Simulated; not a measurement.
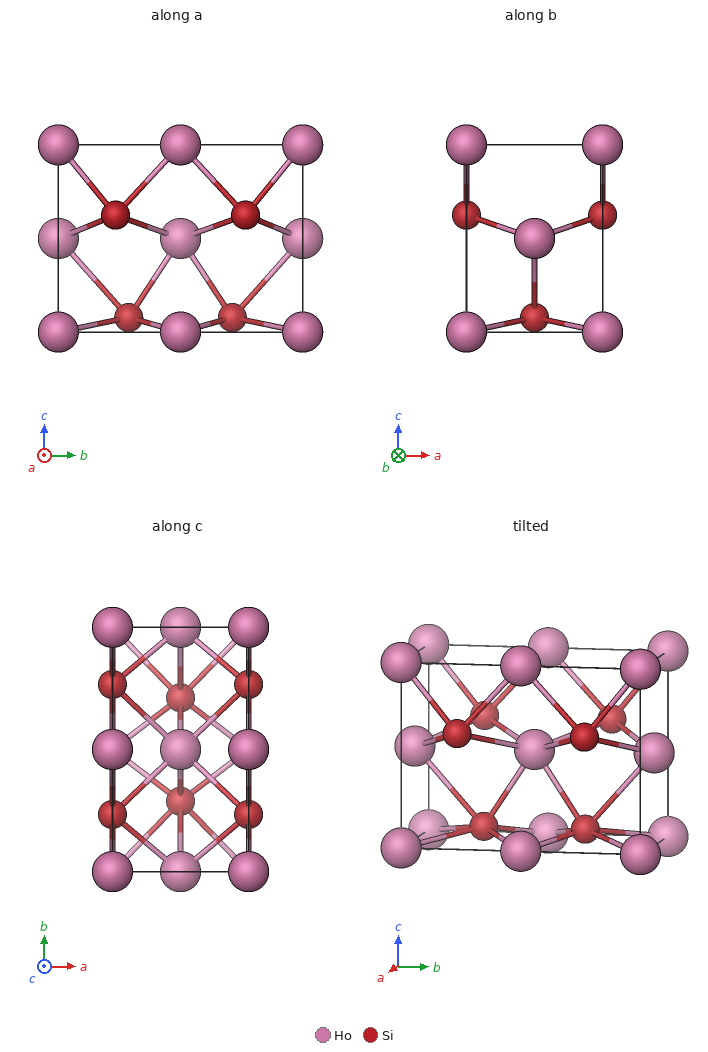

Ball-and-stick representation of a periodic structure, projected along the a axis, along the b axis, along the c axis and slightly off an axis. The lines enclose the conventional unit cell; boundary atoms appear with their images.

Lattice parameters: a = 4.0450 Å, b = 7.2582 Å, c = 5.5600 Å, α = 90.000°, β = 90.000°, γ = 90.000°.

> Give the structure in the form of a CIF in P1 with every atom of the cell, with free fractional coordinates to two decimals.

```cif
data_structure
_symmetry_space_group_name_H-M 'P 1'
_symmetry_Int_Tables_number 1
_cell_length_a 4.0450
_cell_length_b 7.2582
_cell_length_c 5.5600
_cell_angle_alpha 90.000
_cell_angle_beta 90.000
_cell_angle_gamma 90.000
_cell_volume 163.24
loop_
_atom_site_label
_atom_site_type_symbol
_atom_site_fract_x
_atom_site_fract_y
_atom_site_fract_z
_atom_site_occupancy
Ho1 Ho 0.00 0.50 0.00 1
Ho2 Ho 0.50 0.50 0.50 1
Si1 Si 0.00 0.77 0.6250 1
Si2 Si 0.00 0.23 0.6250 1
Si3 Si 0.50 0.29 0.08 1
Si4 Si 0.50 0.71 0.08 1
Ho3 Ho 0.50 0.00 0.50 1
Ho4 Ho 0.00 0.00 0.00 1
```

Provenance: a generated cell, made by putting these elements into a known structure type (the compound may or may not exist in this form); not relaxed. A calculation with the program used it as input.

At this level of theory the cell isn't at rest (compressed, at 13 GPa), so its distances can differ from those at equilibrium, the more so the softer the solid.

Run time: the run behind this (8 atoms in its input) took 14 min of wall time on one thread (processor not recorded). The program was a development build.
